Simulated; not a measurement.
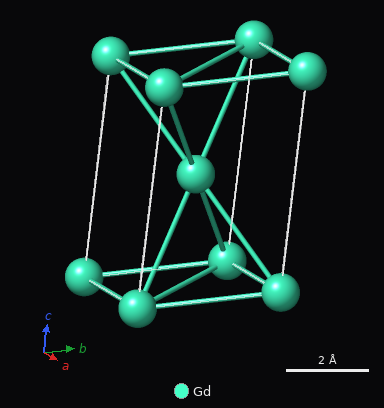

Structure drawing (ball-and-stick), viewed slightly off an axis. Thin lines show the unit cell, with boundary atoms drawn in all their periodic places. Cell: a = 3.59 Å, b = 3.59 Å, c = 6.22 Å, α = 73.26°, β = 73.26°, γ = 60.00°.

The cell started as a structure type filled with this element by a generator (whether the element takes this form wasn't checked). Earlier steps of the study may have refined or changed the cell and positions. It went into a calculation with the program.

Summary of the structure:

Answer. The element is gadolinium. Strictly the space group is R-3m (No. 166, within 0.01 Å). It is a distorted form of a face-centred cubic structure, space group Fm-3m (No. 225) within 0.25 Å: face-centred cubic (Cu type). The cell holds two atoms. Gd is coordinated by twelve Gd in a cuboctahedral arrangement at about 3.6 Å. The bonds build a three-dimensional framework.

Electronic-structure method: DFT PBE, scalar-relativistic, plane waves, PAW. Parameters: a 600 eV plane-wave basis, k-points about 0.15 Å⁻¹ apart, Gaussian smearing of 0.05 eV, collinear spins.

Which atoms carry magnetic moments in this run, and how do they order?

Answer. The state reached is antiferromagnetic. Sizes: Gd 7.2 μB; net moment 0.0 μB in the run's cell of 2 atoms.

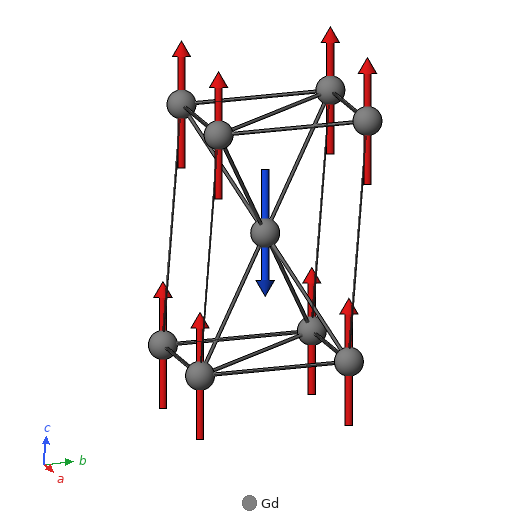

Site moments above 0.25 μB as arrows, small induced ones on non-metal atoms left out (red along the largest or up, blue against, purple across). The run's cell of 2 atoms is drawn in a reduced setting, so axes and origin can differ from the first picture.

What does the calculation say: metal or gapped?

Answer. No gap: in this calculation bands cross the Fermi level.

Can this geometry be taken as optimised?

Answer. Yes. All forces vanish to within 0.01 eV/Å. The pressure is 0.0 GPa, close to zero.

Cost: the run behind this (2 atoms in its input, 2 SCF iterations) took 6.4 min (wall time) on 2 threads (processor not recorded). The program was a development build.
